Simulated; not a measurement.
Consider SbPd.

Input

```
crystal:
  lattice:
    - [0.0, 2.9579463537, 2.9579463537]
    - [2.9579463537, 0.0, 2.9579463537]
    - [2.9579463537, 2.9579463537, 0.0]
  atoms:
    - { symbol: Pd, position: [0.0338072392, -0.0338072392, 0.0338072392] }
    - { symbol: Sb, position: [0.25, 0.25, 0.25] }
basis:
  ecutwfc: 420
  ecutrho_ratio: 4
kpoints:
  mp_grid: { grid: [10, 10, 10] }
hamiltonian:
  xc: pbesol
scf:
  occupations: { method: gaussian, width: 0.05 }
output:
  forces: true
  stress: true
  eigenvalues: true
  write_density: true
  write_potential: true
  elf: true
  volumetric_format: npy
```

Run with:

```sh
dft run input.yaml --threads 4 --pin off --max-ram 4096MiB --backend cpu --events-out ev --progress --plain --runs-dir out
```

Below, planes, directions and counts refer to the conventional cell (a = 4.18 Å, b = 4.18 Å, c = 5.92 Å, α = 90.00°, β = 90.00°, γ = 90.00°).

Space group Imm2; started from the zincblende prototype, which need not be the ambient phase; changed on purpose from its base cell (atom 1 (Pd) moved 0.2 A along y); not relaxed (largest force 1.7 eV/Å); computed without spin polarisation.

Theory: DFT PBEsol, scalar-relativistic, plane waves, PAW.

### What will maps of the valence pseudo-density and electron localisation function show?

Sb–Pd (2.45 Å): ρ is about 0.6 e/Å³ halfway; the ELF is about 0.40 at the midpoint.

### Does the calculation give a band gap?

It has no gap at the Fermi level at this level of theory.

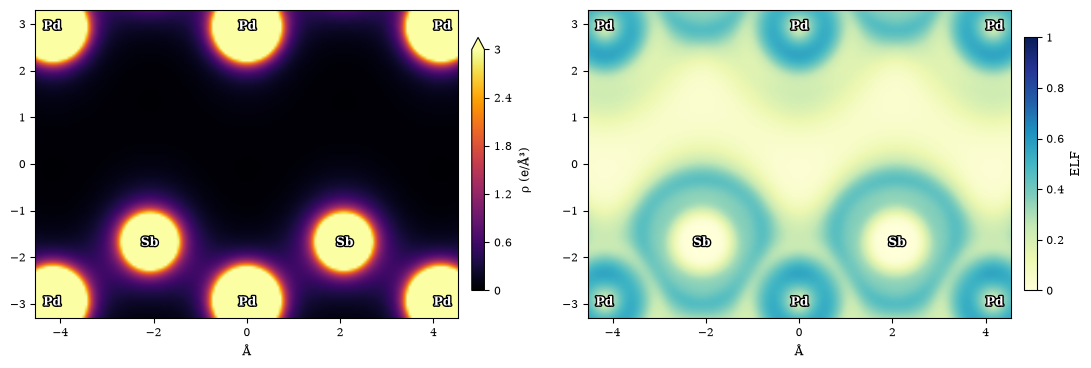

Computed valence pseudo-density and electron localisation function on the (100) plane of the conventional cell, in this order. 

The density is the valence pseudo-density of a PAW calculation; it isn't the true density close to the nuclei.

Cost: the PBEsol single point behind this (2 atoms in its input) needed 9.2 s (wall time) on 4 threads (processor not recorded). The program was a development build.
